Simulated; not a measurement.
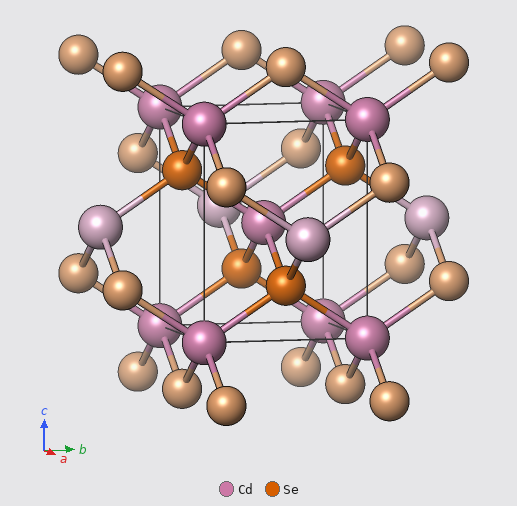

Shown here is a ball-and-stick view of the crystal, taken slightly off an axis. The conventional unit cell is outlined; an atom on or near a face, edge or corner is repeated at each equivalent position. Atoms just outside the outline that bond to atoms inside are added, in fainter colours.

CdSe, space group I-4m2 (No. 119), a = 4.480 Å, b = 4.480 Å, c = 5.824 Å, α = 90.00°, β = 90.00°, γ = 90.00°. The structure was taken from a structure type filled with these elements by a generator (whether the compound takes this form wasn't checked). The cell was then strained or its atoms displaced on purpose. The program was used for an electronic-structure calculation on it.

This one geometry was computed with an electronic-structure code (DFT, plane waves, PAW) at three levels of theory: HSE06, PBE and r2SCAN. It was relaxed with r2SCAN and then strained.

How does the band gap change with the level of theory?

Answer. PBE: a gap of 0.37 eV, direct; r2SCAN: a gap of 0.85 eV, direct; HSE06: a gap of 1.29 eV, direct.

Collect the results in a table.

Answer.
| level | cutoff (eV) | k-mesh of the run's cell | gap (eV) | pressure (GPa) |
| --- | --- | --- | --- | --- |
| HSE06 | 420 | 6×6×6 | 1.29 | -0.6 |
| PBE | 420 | 8×8×8 | 0.37 | 0.6 |
| r2SCAN | 500 | 8×8×8 | 0.85 | -0.8 |

Gaps are taken on the k-mesh, the band path or extra points of each run.

Wall time of the runs with 2 atoms in the input: PBE single point, 2.4 s; r2SCAN single point, 5.9 s; HSE06 single point, 56 s. They ran on 4 threads (processor not recorded). The times give a sense of scale, and aren't a controlled comparison. The program was a development build.
